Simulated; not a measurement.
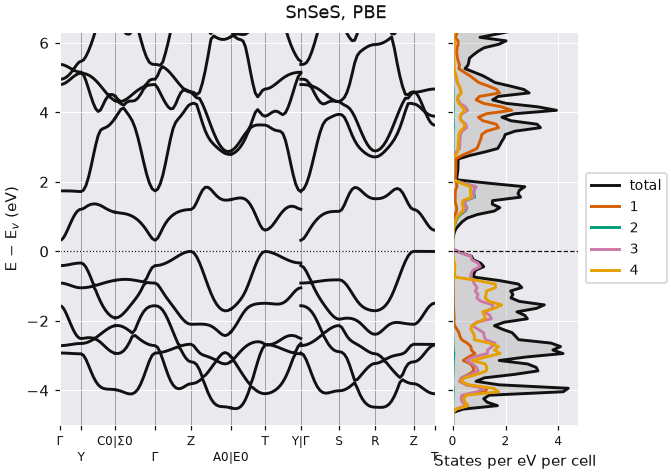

Band structure and density of states. Energies are counted from the top of the valence band. The partial curves are projected on Löwdin-orthogonalised atomic shells.

System: SnSeS, space group Amm2 (No. 38), 3 atoms in the cell; a = 3.94 Å, b = 6.99 Å, c = 6.99 Å, α = 31.72°, β = 90.00°, γ = 90.00°.

Method: DFT PBE, scalar-relativistic, plane waves, PAW, no spin polarisation, 10×10×10 k mesh, 420 eV cutoff, Gaussian smearing of 0.01 eV.

Question: The numbered curves are projections. Which is which? The candidates: S 3p, Se 4p, Sn 5p, Sn 5s.

Answer: 1 is Sn 5p; 2 is Sn 5s; 3 is Se 4p; 4 is S 3p.

Question: What does the band structure say about the gap?

Answer: A semiconductor. The gap along this path is 0.32 eV and indirect, from the valence-band top at Z to the conduction-band bottom at Γ; the smallest direct gap is 0.61 eV, at T.

The structure is an invented one, so it need not be a known or stable phase.

Timing: the PBE single point behind this (3 atoms in its input) needed 89 s (wall time) on one thread of Intel Xeon 6975P-C (Granite Rapids), with a peak memory of 1 GiB. The host was shared with other jobs. The program was a development build.
